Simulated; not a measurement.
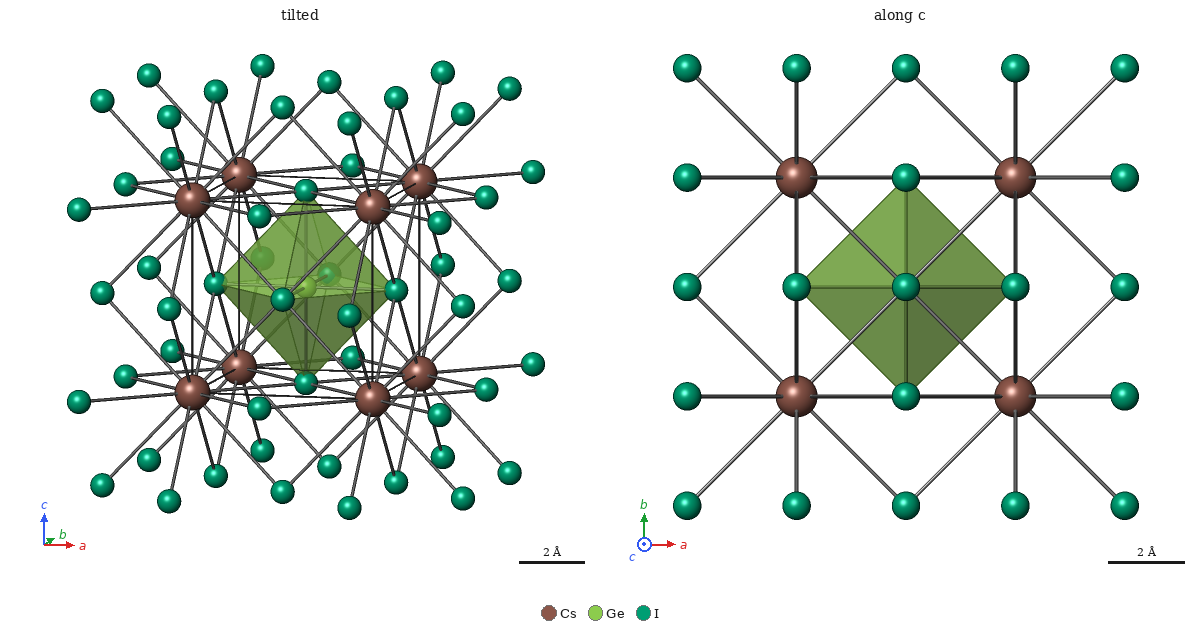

Polyhedral drawing of the structure, looking slightly off an axis and along the c axis. The lines enclose the conventional unit cell; boundary atoms appear with their images. Some neighbours outside the box are added.

CsGeI₃, space group P4/mmm (No. 123), a = 5.783 Å, b = 5.783 Å, c = 6.027 Å, α = 90.00°, β = 90.00°, γ = 90.00°. Its origin is a structure type filled with these elements by a generator (whether the compound takes this form wasn't checked). The cell was then strained or its atoms displaced on purpose. An electronic-structure calculation with the program was run on it.

This one geometry was computed with an electronic-structure code (DFT, plane waves, PAW) at three levels of theory: PBE, HSE06 and r2SCAN. It was relaxed with r2SCAN and then strained.

Q: How does the band gap change with the level of theory?

A: PBE: a gap of 0.16 eV, direct; r2SCAN: a gap of 0.20 eV, direct; HSE06: a gap of 0.50 eV, direct.

Q: Collect the results in a table.

A:
| level | cutoff (eV) | k-mesh of the run's cell | gap (eV) | pressure (GPa) |
| --- | --- | --- | --- | --- |
| PBE | 420 | 4×4×4 | 0.16 | 1.8 |
| HSE06 | 420 | 4×4×4 | 0.50 | 1.3 |
| r2SCAN | 500 | 4×4×4 | 0.20 | 1.3 |

Gaps are taken on the k-mesh, the band path or extra points of each run.

Wall-clock times with 5 atoms in the input: PBE single point, 2 s; r2SCAN single point, 3.9 s; HSE06 single point, 79 s. They ran on 4 threads of Intel Xeon 6975P-C (Granite Rapids). Each time covers all that its run computed. The hosts were shared, so the times are rough. The program was a development build.
